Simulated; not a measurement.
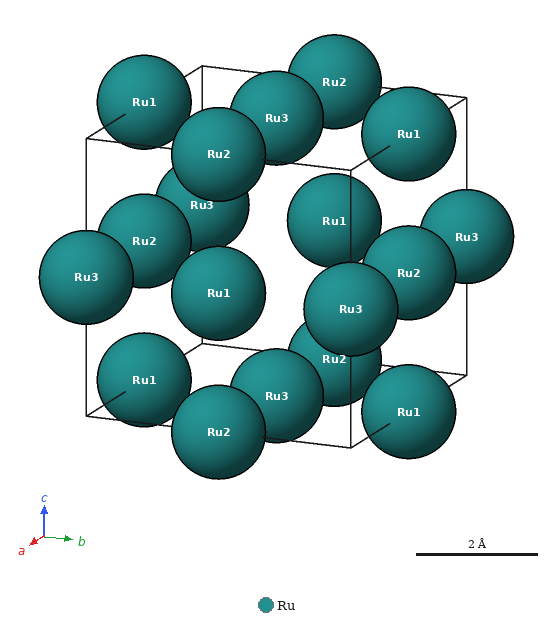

**Figure 1.** The structure as given in the input (spheres-only view of the cell 2 times as large as that of the calculation, set on its symmetry axes, seen slightly off an axis; atoms are numbered from 1 in the order of the input). An atom can appear more than once, as a periodic image.

**Run report: Ru, geometry relaxation**

Ru (Im-3m, 3 atoms in the cell), computed with DFT PBE, scalar-relativistic, plane waves, PAW, no spin polarisation.

The structure was made by a generator, so it may or may not be a known phase. Figures and captions count atoms from 1; the log counts them from 0 in places.

## The program's output
```
Engine: dft, aarch64-unknown-linux-gnu
Pseudopotentials: kind: paw
Pseudopotential: Ru, paw, valence charge 16, recommended cutoff 420 eV (normal), Ru.paw
Functional definition: PBE
  parameter kappa = 0.804
  parameter beta = 0.06672455060314922
  exchange = pbe_x(kappa = kappa, mu = beta*pi^2/3)
  correlation = pbe_c(beta = beta)
Crystal: 3 atoms, lattice volume = 54.476 Å³
Basis set: ecut = 420 eV, 1055 PW (Γ), exchange–correlation on 60×60×60 points (8 copies of the dense FFT grid, shifted against one another)
Bands: 29, of which v1, the nominal top of the filled ones, is band 24 counted from 1 (23 counted from 0)
Symmetry: 48 space group operations
Space group: Im-3m (ITA 229), of the structure as read, at distance tolerance 3.8e-5 Å
k-points: 104 of 2744
Non-local potential: Ru, projectors of the file, l = 0: 3, l = 1: 2, l = 2: 2, l = 3: 1
PAW form: soft (Blöchl's): semilocal exchange-correlation on the pseudo side does not see the compensation charge
PAW one-centre angular grid: Ru, 590 points (default); XC on 64 Gauss nodes
Initial density: superposition of atomic densities (neutral atoms: chi_scale 0, normalization atom), corrected by the library's trained network
Initial wavefunctions: pseudopotential atomic-orbital guess
Functional: x = pbe(κ = 0.804, μ = 0.2195149727645171), c = pbe(β = 0.06672455060314922)
SCF iter   1: F=—  HF=-17631.085005 eV  |F-HF|=—  |Δ(HF+E_count)|=         —  Δρ=1.50e-2  dr2=2.61e-2  ethr=1.77e-3  ⟨swp⟩=5.0  Hψ=10704  notcnv=0
preconditioner: auto → Kerker (q_TF=auto, 2.671 Å⁻¹)  [metal: Δε(μ)=0.013 eV  Ē_g=4.122 eV  σ=0.100 eV  W_gap=0.07  n_scr=18 (ndim 8)  ℏωp=24.6 eV  f_vac=0.001  D(μ)=3.44/eV (n_scr^D=42)]
SCF iter   2: F=—  HF=-17631.084542 eV  |F-HF|=—  |Δ(HF+E_count)|=   4.63e-4  Δρ=7.76e-3  dr2=8.55e-3  ethr=5.44e-5  ⟨swp⟩=2.0  Hψ=4261  notcnv=0
SCF iter   3: F=—  HF=-17631.083874 eV  |F-HF|=—  |Δ(HF+E_count)|=   6.68e-4  Δρ=6.70e-4  dr2=2.42e-4  ethr=1.78e-5  ⟨swp⟩=2.1  Hψ=3645  notcnv=0
SCF iter   4: F=—  HF=-17631.083893 eV  |F-HF|=—  |Δ(HF+E_count)|=   1.91e-5  Δρ=2.07e-4  dr2=2.48e-5  ethr=5.05e-7  ⟨swp⟩=2.2  Hψ=4822  notcnv=0
SCF iter   5: F=—  HF=-17631.083889 eV  |F-HF|=—  |Δ(HF+E_count)|=   3.88e-6  Δρ=5.25e-5  dr2=1.57e-6  ethr=5.17e-8  ⟨swp⟩=2.0  Hψ=4155  notcnv=0
SCF iter   6: F=—  HF=-17631.083889 eV  |F-HF|=—  |Δ(HF+E_count)|=   3.49e-7  Δρ=2.05e-5  dr2=3.46e-7  ethr=3.27e-9  ⟨swp⟩=2.6  Hψ=4994  notcnv=0
SCF iter   7: F=-17631.083890 eV  HF=-17631.083889 eV  |F-HF|=2.75e-8  |Δ(HF+E_count)|=   3.02e-9  Δρ=6.87e-6  dr2=2.48e-8  ethr=2.08e-10  ⟨swp⟩=8.9  Hψ=18019  notcnv=0
SCF 1 converged in 7 iterations: F = -17631.083890 eV  dr2 = 2.48e-8
  greatest PAW one-centre occupation: 0.999 electrons in one spin orbital (limit 2), on the Ru atom at site 2 (counted from 0), in its partial waves of l = 0
relax step   1: F+E_penalty+E_count = -17631.08388951 eV  Δ(F+E_penalty+E_count) = +0.000e0 eV  max|allowed force component| = 1.274e-28 eV/Å  Δτ_max = 0.0000 Å  P = +0.035 GPa  Ω = 54.476 Å³  (7 SCF iters, dr2 threshold 1.00e-7 eV, accepted)
Initial density: handed on by an earlier stage of this run
Initial wavefunctions: pseudopotential atomic-orbital guess (no wavefunctions were taken with the density)
iter 1 solved again at ethr=1.98e-7 eV; its pass at ethr=3.10e-3 eV (dr2=9.53e-5 eV) is discarded
SCF iter   1: F=—  HF=-17631.083891 eV  |F-HF|=—  |Δ(HF+E_count)|=         —  Δρ=7.11e-6  dr2=2.51e-8  ethr=1.98e-7  ⟨swp⟩=3.0  Hψ=19383  notcnv=0
eigensolver tolerance schedule: the retry pair's looser diagonalisation over-reported the residual by 3801.08 of it (diagonalisation noise at 0.32 of the residual, at the tolerance the schedule requests for it); recorded, not acted on — ethr = c·dr2/N_el stays at c = 1.0e-1
preconditioner: auto → Kerker (q_TF=auto, 2.671 Å⁻¹)  [metal: Δε(μ)=0.013 eV  Ē_g=4.120 eV  σ=0.100 eV  W_gap=0.07  n_scr=18 (ndim 8)  ℏωp=24.6 eV  f_vac=0.000  D(μ)=3.46/eV (n_scr^D=42)]
SCF iter   2: F=—  HF=-17631.083889 eV  |F-HF|=—  |Δ(HF+E_count)|=   1.99e-6  Δρ=4.82e-6  dr2=1.44e-8  ethr=5.22e-11  ⟨swp⟩=2.5  Hψ=5636  notcnv=0
SCF iter   3: F=—  HF=-17631.083890 eV  |F-HF|=—  |Δ(HF+E_count)|=   1.46e-8  Δρ=1.80e-6  dr2=2.00e-9  ethr=3.00e-11  ⟨swp⟩=2.0  Hψ=3925  notcnv=0
SCF iter   4: F=—  HF=-17631.083890 eV  |F-HF|=—  |Δ(HF+E_count)|=  9.31e-10  Δρ=5.39e-7  dr2=1.10e-10  ethr=4.17e-12  ⟨swp⟩=2.0  Hψ=4152  notcnv=0
iter 5 did not close the SCF: its close was put off for the readings that it lacked (scf_convergence_deferred on its scf_iter line)
SCF iter   5: F=-17631.083890 eV  HF=-17631.083890 eV  |F-HF|=7.28e-12  |Δ(HF+E_count)|=  3.64e-11  Δρ=1.26e-7  dr2=1.10e-11  ethr=1.00e-12  ⟨swp⟩=1.1  Hψ=3047  notcnv=0
SCF iter   6: F=-17631.083890 eV  HF=-17631.083890 eV  |F-HF|=0.00e0  |Δ(HF+E_count)|=  7.28e-12  Δρ=4.96e-8  dr2=1.11e-12  ethr=1.00e-12  ⟨swp⟩=4.0  Hψ=12609  notcnv=0
SCF 2 converged in 6 iterations: F = -17631.083890 eV  dr2 = 1.11e-12
  greatest PAW one-centre occupation: 0.999 electrons in one spin orbital (limit 2), on the Ru atom at site 1 (counted from 0), in its partial waves of l = 0
relax step   2: F+E_penalty+E_count = -17631.08388951 eV  Δ(F+E_penalty+E_count) = -3.391e-9 eV  max|allowed force component| = 1.386e-28 eV/Å  Δτ_max = 0.0000 Å  P = +0.035 GPa  Ω = 54.476 Å³  stress off target by 3.47e-2 GPa  SCF on the basis re-selected at this cell (its energy is not comparable with the rows above)  (6 SCF iters)
```

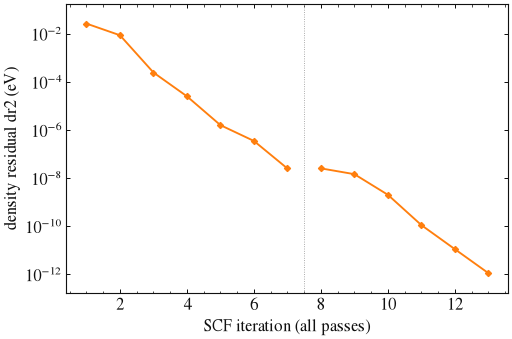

**Figure 2.** Convergence of the self-consistent field: density residual dr2 against the SCF iteration. The dotted lines part the SCF passes of the relaxation: geometry steps, rejected trials and re-solves on a re-selected basis. The passes take 7 and 6 iterations.

```
basis re-selected at this cell: Δ(F+E_penalty+E_count) = -3.391e-9 eV, ΔP = -0.000 GPa vs the last step (what re-selecting the basis moved, of the pressure what is left beyond the Pulay correction that the steps carried, after the strain that the cell walked since its last selection, with what the two solves' SCF thresholds leave and, on support functions, any second-order correction that the steps lacked; it is no measure of the basis error at this ecutwfc). This SCF's stress stands 3.47e-2 GPa from its target on what of the cell is left free (relax.cell.stress_tol is 5.00e-2 GPa) and its largest allowed force component is 1.39e-28 eV/Å (relax.f_tol is 1.00e-2 eV/Å): within both
SCF converged after 6 iterations
Free energy (F): -17631.083890 eV
Harris-Foulkes:  -17631.083890 eV  (|F-HF|=0.00e0)
Internal energy: -17631.066592 eV  (E = F + TS)
E sigma→0 (E₀):  -17631.075241 eV
Entropy (-TS):   -0.017298 eV (-5.766 meV/atom)
Fermi energy:    16.597748 eV
--- Per-component energies (eV) ---
  E_band       = -480.499629
  E_kinetic    = 1544.122282
  E_local      = -5271.337700  (includes V_loc(G=0)·N_el)
  E_nonlocal   = 1037.764336
  E_hartree    = 1795.277762
  E_xc         = -566.909999
  E_vxc        = -711.120060  (∫ρ·V_xc dr)
  E_paw        = -10385.825432  (= ΣΔE_a)
  E_vpaw       = -670.483395  (= ΣTr[D̂ρ^β])
  E_aug_tail   = -0.000576  (compensation charges beyond the density's cutoff)
  E_ewald      = -5784.157265
  E_smearing   = -0.017298  (= −TS)
  E_closure    = -0.000000  (closes the sum)
  Σ components = -17631.083890   (vs F -17631.083890, Δ=0.00e0)
--- Forces (eV/Å), atoms counted from 1 ---
  atom   1  Ru     0.00000000    -0.00000000     0.00000000
  atom   2  Ru     0.00000000    -0.00000000     0.00000000
  atom   3  Ru     0.00000000    -0.00000000    -0.00000000
  max |Σ_I F_I| component: 4.16e-28 eV/Å
--- Stress (GPa, compression-positive) ---
        0.034699       0.000000       0.000000
        0.000000       0.034699       0.000000
        0.000000       0.000000       0.034699
  P = ⅓ Tr σ = 0.0347 GPa (0.347 kbar)
--- Band table (eV; the first three rows and the last of 104) ---
  k-point 0: bands = ["-56.4642", "-56.1199", "-56.1199", "-27.1906", "-27.1906", "-27.1906", "-25.9863", "-25.9863", "-25.9863", "-25.6093", "-25.6093", "-25.6093", "10.1102", "10.9973", "10.9973", "10.9973", "11.1770", "11.1770", "13.4257", "16.5698", "16.5698", "16.5698", "17.4978", "17.4978", "18.0238", "18.0238", "18.0238", "21.1336", "24.1000"]
  k-point 1: bands = ["-56.4604", "-56.1238", "-56.1201", "-27.1909", "-27.1728", "-27.1720", "-25.9891", "-25.9866", "-25.9850", "-25.6293", "-25.6283", "-25.6106", "10.1945", "11.0305", "11.0564", "11.0610", "11.2054", "11.2505", "13.4575", "16.4878", "16.5167", "16.5226", "17.4134", "17.4382", "17.9190", "17.9717", "17.9739", "20.7891", "23.7086"]
  k-point 2: bands = ["-56.4491", "-56.1352", "-56.1205", "-27.1917", "-27.1202", "-27.1172", "-25.9981", "-25.9887", "-25.9815", "-25.6869", "-25.6829", "-25.6144", "10.4320", "11.1269", "11.2318", "11.2453", "11.3013", "11.4691", "13.5524", "16.2451", "16.3598", "16.3611", "17.2107", "17.2652", "17.6255", "17.8452", "17.8483", "20.0354", "22.6669"]
  k-point 103: bands = ["-56.3451", "-56.3451", "-56.0131", "-27.2203", "-27.2203", "-27.2203", "-25.9398", "-25.9398", "-25.9398", "-25.6356", "-25.6356", "-25.6356", "11.1705", "11.7362", "11.7362", "12.3082", "12.3082", "12.3082", "13.3456", "15.9321", "15.9321", "15.9321", "17.4881", "17.4881", "17.4881", "17.7690", "17.7690", "18.0697", "18.0697"]
--- Relaxed structure (1 steps of the walk, 1 accepted, 1 SCFs on fresh bases) ---
  F+E_penalty+E_count = -17631.08388951 eV   max|allowed force component| = 1.386e-28 eV/Å   (the final SCF, on the basis selected at the relaxed cell)
  cell:  # Å, volume = 54.4757 Å³
    - [-2.388073191, 2.388073191, 2.388073191]
    - [2.388073191, -2.388073191, 2.388073191]
    - [2.388073191, 2.388073191, -2.388073191]
  atoms:
    - { symbol: Ru, position: [0.0, 0.49999999999999994, 0.49999999999999994] }
    - { symbol: Ru, position: [0.49999999999999994, 0.0, 0.49999999999999994] }
    - { symbol: Ru, position: [0.49999999999999994, 0.49999999999999994, 0.0] }
```

## Trajectory as extended XYZ (Å, eV, eV/Å), 2 frames, from step=1 to step=2
```
3
Lattice="-2.3881 2.3881 2.3881 2.3881 -2.3881 2.3881 2.3881 2.3881 -2.3881" Properties=species:S:1:pos:R:3:forces:R:3 step=1 energy=-17631.08389 pressure_GPa=0.03
Ru    2.3881    0.0000    0.0000    0.0000   0.0000   0.0000
Ru    0.0000    2.3881    0.0000    0.0000   0.0000   0.0000
Ru    0.0000    0.0000    2.3881    0.0000   0.0000   0.0000
3
Lattice="-2.3881 2.3881 2.3881 2.3881 -2.3881 2.3881 2.3881 2.3881 -2.3881" Properties=species:S:1:pos:R:3:forces:R:3 step=2 energy=-17631.08389 pressure_GPa=0.03
Ru    2.3881    0.0000    0.0000    0.0000   0.0000   0.0000
Ru    0.0000    2.3881    0.0000    0.0000   0.0000   0.0000
Ru    0.0000    0.0000    2.3881    0.0000   0.0000   0.0000
```

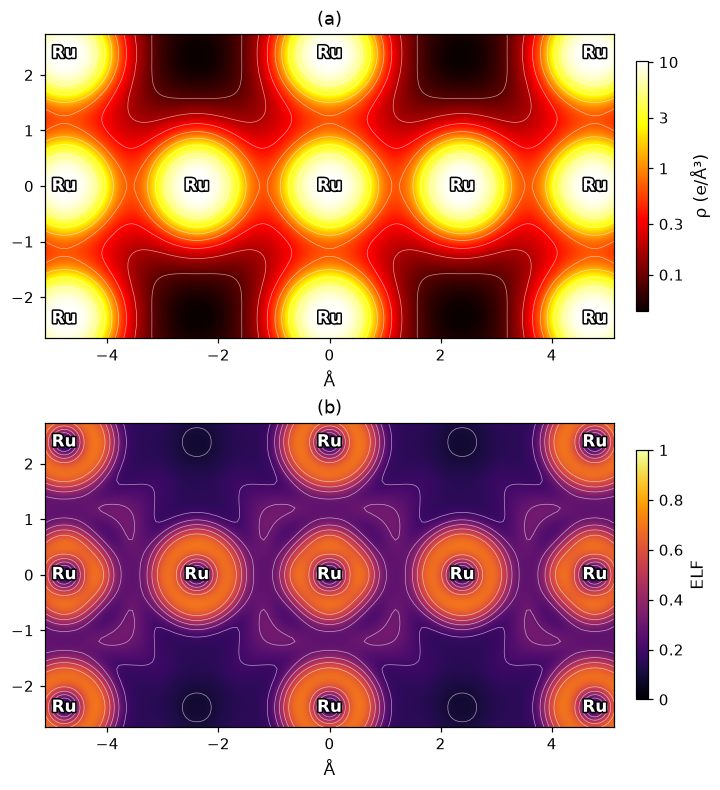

**Figure 3.** (a) valence electron density; (b) ELF on the (100) plane of the conventional cell. The section cuts through Ru sites. Ru–Ru (2.39 Å): ρ at the midpoint is about 0.66 e/Å³; the ELF is about 0.25 at the midpoint (no shared electron pair). Away from the nuclei the density in this plane falls to 0.05 e/Å³ at its lowest. The strong features right at Ru lie inside the PAW spheres (semicore, d or f shells) and say nothing about bonding. In a PAW calculation such maps are meaningful between the atoms, not at the nuclei.

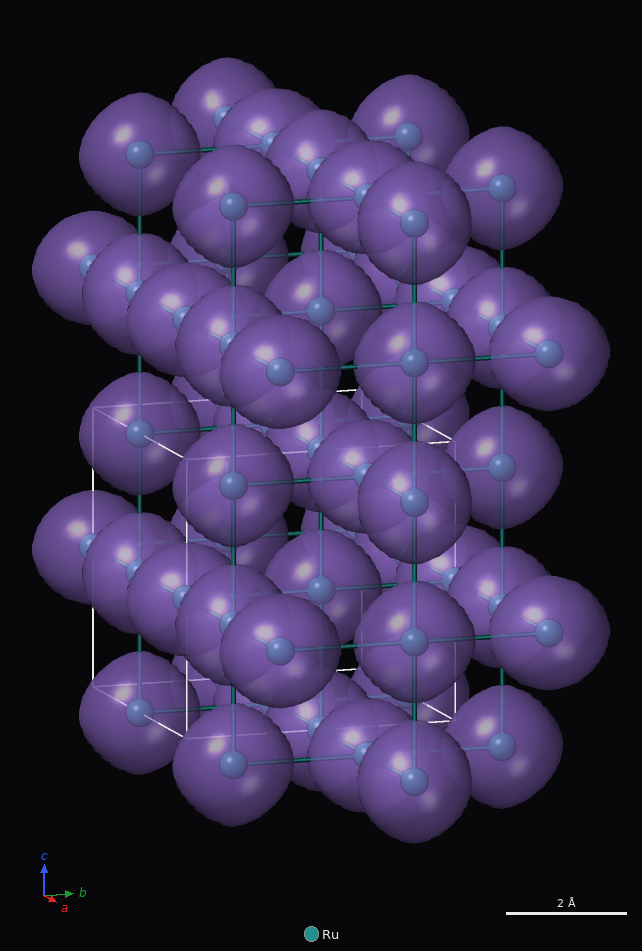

**Figure 4.** Isosurface of the valence electron density at 0.8 e/Å³ (purple), seen slightly off an axis. Sticks mark near contacts. The outline is the cell set on symmetry axes. At this value the density breaks into separate islands; it holds about 75 % of the electrons treated as valence (semicore included). It is pinched off along the Ru–Ru (2.39 Å) contacts. On the grid the lowest density along these lines, outside the cores, is 0.66 e/Å³ (Ru–Ru, 2.39 Å).

The run was set up as follows.

## Input
```yaml
crystal:
  lattice:
    - [-2.388073191, 2.388073191, 2.388073191]
    - [2.388073191, -2.388073191, 2.388073191]
    - [2.388073191, 2.388073191, -2.388073191]
  atoms:
    - { symbol: Ru, position: [0.0, 0.5, 0.5] }
    - { symbol: Ru, position: [0.5, 0.0, 0.5] }
    - { symbol: Ru, position: [0.5, 0.5, 0.0] }
basis:
  ecutwfc: 420
kpoints:
  mp_grid: { grid: [14, 14, 14] }
hamiltonian:
  xc: pbe
scf:
  occupations: { method: gaussian, width: 0.1 }
output:
  forces: true
  stress: true
  eigenvalues: true
  write_density: true
  write_potential: true
  elf: true
  volumetric_format: npy
relax:
  adjacent_minimum: "off"
  f_tol: 0.01
  max_steps: 80
  cell: { stress_tol: 0.05 }
```

Launch command:
```bash
dft run input.yaml --threads 1 --pin off --max-ram 2560MiB --backend cpu --events-out ev --progress --plain --runs-dir out
```

## Results in brief

- outcome: converged
- space group (tolerance 0.01 Å): Im-3m (229)
- electrons treated: 48
- free energy: −17631.0839 eV
- Fermi energy: 16.598 eV
- gap on the k-point mesh: none (metallic)
- pressure: 0.03 GPa
- final volume: 54.48 Å³
- largest force (length of the vector) at the end: under 0.001 eV/Å
- final cell: a = 4.136 Å, b = 4.136 Å, c = 4.136 Å, α = 109.47°, β = 109.47°, γ = 109.47°
- hardware: 1 thread of Arm Neoverse N1, 54 GiB of memory available, shared host
- wall time: 32 s
- peak memory: 0.4 GiB
